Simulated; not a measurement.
System: GeSi (ordered alloy on diamond lattice), space group R-3m, 4 atoms in the primitive cell, relaxed with r2SCAN; a = 3.925 Å, c = 19.232 Å (hexagonal axes). Starting point: PBE, built-in PAW set, no spin polarisation, no spin-orbit coupling, 4×4×4 k mesh, 420 eV cutoff, fixed occupations. Many-body step: G0W0 with empty bands 255, screening cutoff 120 eV and frequency treatment contour deformation.

In PBE the smallest gap over these k points is 0.50 eV, with direct gaps of 0.50 eV at Γ, 1.80 eV at Z and 1.93 eV at F.

Q: What does G0W0 give?

A: Over the k points that were corrected, the smallest gap goes from 0.50 eV in PBE (direct at Γ) to 0.94 eV in G0W0 (Γ to F), a change of +0.44 eV (+86 %). Counted from the valence top, the lowest empty level moves by +0.61 eV at Γ, +0.53 eV at Z and +0.39 eV at F; over the 9 points that were corrected the shifts run from +0.39 to +0.61 eV: a spread of 0.22 eV on a mean of 0.47 eV, so one scissor shift doesn't describe this level. Only two empty levels a point were corrected, so a higher one could drop under them. The quasiparticle weight (renormalisation factor) lies between 0.73 and 0.77 for the top filled and first empty levels.

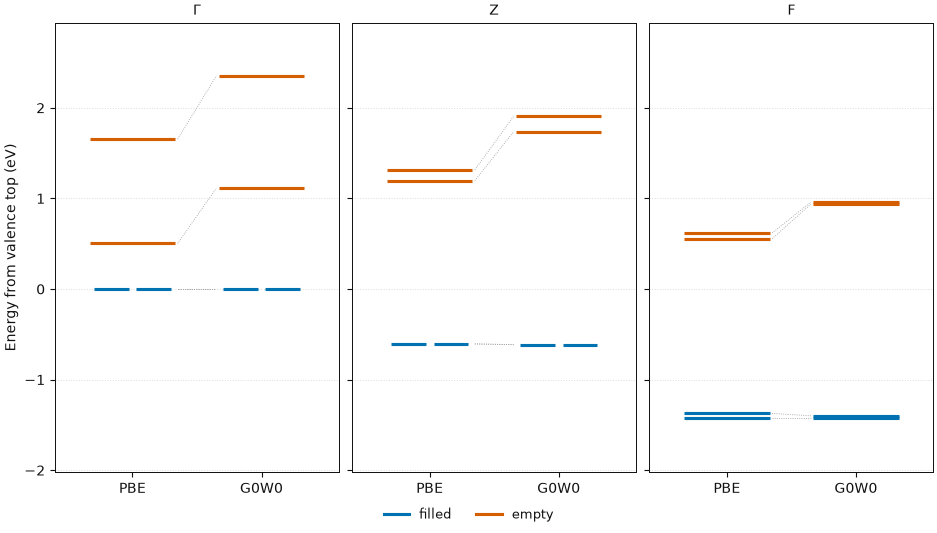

Levels at Γ, Z and F in PBE and in G0W0, each set counted from its own valence top. In reduced coordinates of the cell that was run, Z is (0.5, 0.5, 0.5) and F is (0.5, 0.5, 0).

| k point | PBE direct gap (eV) | G0W0 direct gap (eV) |
| --- | --- | --- |
| Γ | 0.50 | 1.11 |
| Z | 1.80 | 2.35 |
| F | 1.93 | 2.34 |

The k mesh is coarse (spacing up to 0.47 Å⁻¹), so the values aren't converged. The GW screening of so narrow a gap isn't settled on this k mesh. Spin-orbit coupling is left out, which matters for Ge. The cell was built by a generator and needn't be a form met in nature. Bands, cutoffs and mesh are finite, so these values aren't at the basis limit.

The run behind this (4 atoms in its input) took 6.3 min on 2 threads of AMD EPYC (Zen 3), with a peak memory of 0.65 GiB. The command was `dft run input.yaml --threads 2 --pin off --max-ram 2211MiB --backend cpu --events-out ev --progress --plain --runs-dir out`. The host was shared, so the time is rough. The program was a development build.
